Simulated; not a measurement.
ZnGeAs₂ (space group I-42d, No. 122). Coordinates: the geometry relaxed with the program, DFT, r2SCAN, plane waves, PAW; the starting structure was generated, so it need not be a known form of this composition.

```xyz
16
Lattice="5.6730 0.0000 0.0000 0.0000 5.6730 0.0000 0.0000 0.0000 11.2007" Properties=species:S:1:pos:R:3 pbc="T T T"
Zn    0.0000    0.0000    0.0000
As    1.4242    1.4182    1.4001
Zn    0.0000    2.8365    2.8002
As    1.4182    4.2607    4.2002
Ge    2.8365    2.8365    0.0000
As    4.2488    4.2547    1.4001
Ge    2.8365    0.0000    2.8002
As    4.2547    1.4123    4.2002
Zn    2.8365    2.8365    5.6003
As    4.2607    4.2547    7.0004
Zn    2.8365    0.0000    8.4005
As    4.2547    1.4242    9.8006
Ge    0.0000    0.0000    5.6003
As    1.4123    1.4182    7.0004
Ge    0.0000    2.8365    8.4005
As    1.4182    4.2488    9.8006
```

Bonds are taken as As–Ge below 2.7 Å and As–Zn below 2.8 Å. Atoms with one bond or none are removed and atoms with two bonds are replaced by edges, until no such atom is left.

Derive the underlying net.

The result is a uninodal 4-connected, three-periodic net: Zn, As and Ge are 4-connected nodes. It is the dia net, known from diamond, zinc blende and cristobalite. It is a single net, without interpenetration.

```json
{"node": "Zn, As and Ge", "links": "4", "point symbol": "6⁶", "coordination sequence": "4 12 24 42 64"}
```

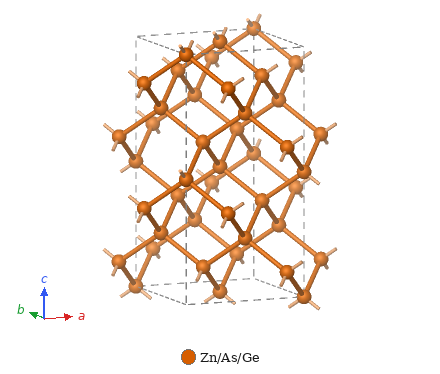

Nodes are coloured by topological kind. Edges to nodes outside the piece are drawn as stubs.
